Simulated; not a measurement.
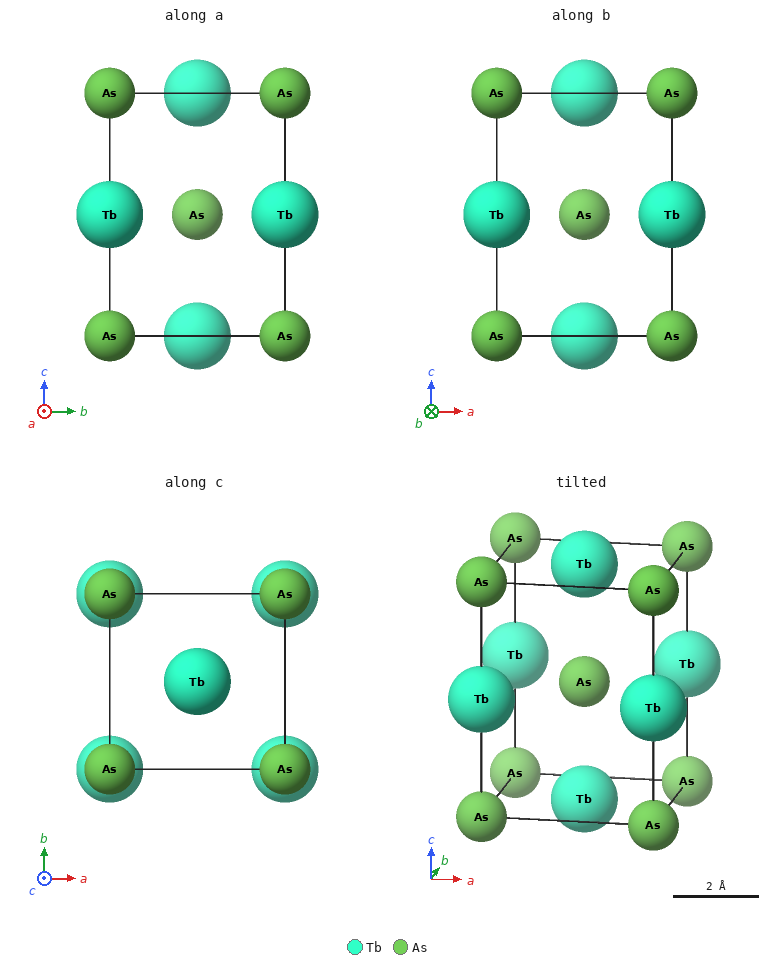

A spheres-only rendering, viewed along the a axis, along the b axis, along the c axis and slightly off an axis. The frame is the conventional unit cell; atoms at its boundary are shown with their periodic copies.

Lattice parameters: a = 4.1467 Å, b = 4.1467 Å, c = 5.7471 Å, α = 90.000°, β = 90.000°, γ = 90.000°.

> Reconstruct the structure as a CIF in P1 with every atom of the cell.

```cif
data_structure
_symmetry_space_group_name_H-M 'P 1'
_symmetry_Int_Tables_number 1
_cell_length_a 4.1467
_cell_length_b 4.1467
_cell_length_c 5.7471
_cell_angle_alpha 90.000
_cell_angle_beta 90.000
_cell_angle_gamma 90.000
_cell_volume 98.82
loop_
_atom_site_label
_atom_site_type_symbol
_atom_site_fract_x
_atom_site_fract_y
_atom_site_fract_z
_atom_site_occupancy
Tb1 Tb 0.0000 0.0000 0.5000 1
As1 As 0.0000 0.0000 0.0000 1
Tb2 Tb 0.5000 0.5000 0.0000 1
As2 As 0.5000 0.5000 0.5000 1
```

Origin of the cell: a structure type known for this compound. The cell was then strained or its atoms displaced on purpose. It was set up as input for a calculation with the program.

Timing: the PBE single point behind this (4 atoms in its input) was stopped at its time limit after 88 s of wall time on 2 threads of AMD EPYC 7R43 (Zen 3), with a peak memory of 1 GiB. The host was shared, and the program was a development build.
